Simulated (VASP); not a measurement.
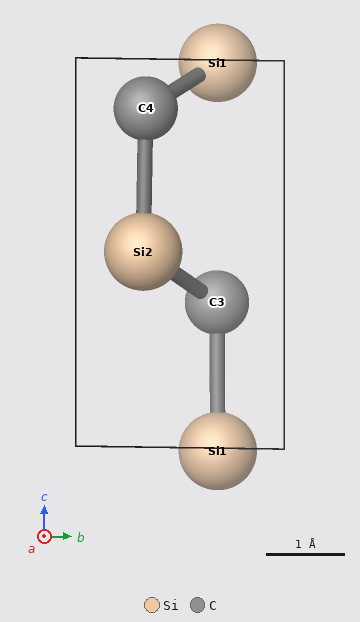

The input geometry of run A (ball-and-stick view of the cell of the calculation, along the a axis; atoms are numbered from 1 in the order of the input).

**SiC: a failed or faulty run and its cure**

System: SiC (P1, 4 atoms in the cell).
Method of run A: DFT, plane waves, PAW, settings varied from a PBEsol run (VASP 6.6.1).

The structure was built on a prototype by a generator. 

**INCAR, run A**
```
ENCUT = 520.000000
SIGMA = 0.020000
EDIFF = 1.00e-07
GGA = PS
PREC = Accurate
IBRION = -1
ISIF = 2
ISMEAR = -1
NBANDS = 16
NSW = 0
LASPH = .TRUE.
LCHARG = .FALSE.
LWAVE = .FALSE.
LREAL = .FALSE.
NELM = 83
ISPIN = 2
MAGMOM = 1.0 1.0 1.0
```

**KPOINTS, run A**
```
KPOINTS created by Atomic Simulation Environment
0
Gamma
8 8 4
0 0 0
```

**POSCAR, run A**
```
Si C
 1.0000000000000000
     3.1335999999999999    0.0118000000000000   -0.0268000000000000
    -1.5566000000000000    2.7038000000000002   -0.0063000000000000
    -0.0440000000000000   -0.0373000000000000    5.0404999999999998
 Si  C
   2   2
Cartesian
 -0.0292031600000001  1.8083137700000003  4.9892162300000003
  1.5147326000000001  0.8643952300000000  2.5183969699999995
 -0.0392149000000001  1.8206314000000001  1.8781099899999998
  1.5406180400000000  0.8833135100000000  4.3767378499999996
```

Command:
```bash
mpirun -np 1 vasp_std
```

Hardware: 1 CPU thread, shared host.

**OSZICAR and lines of OUTCAR (run A)**
```
[... from OUTCAR:]
                |
|     spin-polarized calculations (ISPIN=2), MAGMOM has to be a list of       |
|     NIONS values. NIONS=4 in your calculation.                              |
|                                                                             |
|       ---->  I REFUSE TO CONTINUE WITH THIS SICK JOB ... BYE!!! <----       |
|                                                                             |
 -----------------------------------------------------------------------------

1
```

Q: Diagnose this run and give a change of the input that cures it.

A: Some settings of this run were drawn to be unusual or wrong (NELM = 83; ISPIN = 2; MAGMOM = 1.0 1.0 1.0). The program refused the input: “ERROR: You have set 3 value(s) for MAGMOM; however for spin-polarized calculations (ISPIN=2), MAGMOM has to be a list of NIONS values. NIONS=4 in your calculation. ----> I REFUSE TO CONTINUE WITH THIS SICK JOB ... BYE!!! <----”

A run of the same system that converges differs from this input as follows (lines with − go, lines with + come):
```diff
+NELM = 120
-NELM = 83
-ISPIN = 2
-MAGMOM = 1.0 1.0 1.0
```

**OSZICAR and lines of OUTCAR (run B)**
```
N       E                     dE             d eps       ncg     rms          rms(c)
DAV:   1     0.238165368582E+02    0.23817E+02   -0.70637E+03  4224   0.891E+02
DAV:   2    -0.325284416243E+02   -0.56345E+02   -0.51284E+02  5912   0.155E+02
DAV:   3    -0.351294850025E+02   -0.26010E+01   -0.25893E+01  5680   0.310E+01
DAV:   4    -0.351495751072E+02   -0.20090E-01   -0.20087E-01  5160   0.332E+00
DAV:   5    -0.351497782759E+02   -0.20317E-03   -0.20316E-03  5616   0.317E-01    0.119E+01
DAV:   6    -0.318109153213E+02    0.33389E+01   -0.58229E+00  5360   0.147E+01    0.543E+00
DAV:   7    -0.317251084669E+02    0.85807E-01   -0.97483E-01  6080   0.573E+00    0.236E+00
DAV:   8    -0.316964624135E+02    0.28646E-01   -0.50769E-02  4840   0.139E+00    0.570E-01
DAV:   9    -0.316930489831E+02    0.34134E-02   -0.66902E-03  5600   0.550E-01    0.117E-01
DAV:  10    -0.316932074795E+02   -0.15850E-03   -0.73714E-04  4904   0.161E-01    0.552E-02
DAV:  11    -0.316932159030E+02   -0.84235E-05   -0.41808E-05  5416   0.465E-02    0.118E-02
DAV:  12    -0.316932157879E+02    0.11514E-06   -0.34197E-06  5496   0.126E-02    0.494E-03
DAV:  13    -0.316932159233E+02   -0.13547E-06   -0.70684E-07  5512   0.525E-03    0.191E-03
DAV:  14    -0.316932159571E+02   -0.33782E-07   -0.45981E-08  2752   0.154E-03
   1 F= -.31693216E+02 E0= -.31693216E+02  d E =-.860211E-12
[... from OUTCAR:]
   NELECT =      16.0000    total number of electrons
 E-fermi :   8.4516
  free  energy   TOTEN  =       -31.6932159571 eV
  energy  without entropy=      -31.6932159571  energy(sigma->0) =      -31.69321596
```

**The two runs side by side**

| quantity | run A | run B |
| --- | --- | --- |
| outcome | refused | converged |
| free energy per atom (eV) | – | −7.9233 |
| gap on the mesh (eV) | – | 2.16 |
| pressure (GPa) | – | −6.22 |
| volume per atom (Å³) | – | 10.70 |
| largest force (eV/Å) | – | 1.577 |
| SCF iterations | – | 14 |
| irreducible k-points | – | 132 |
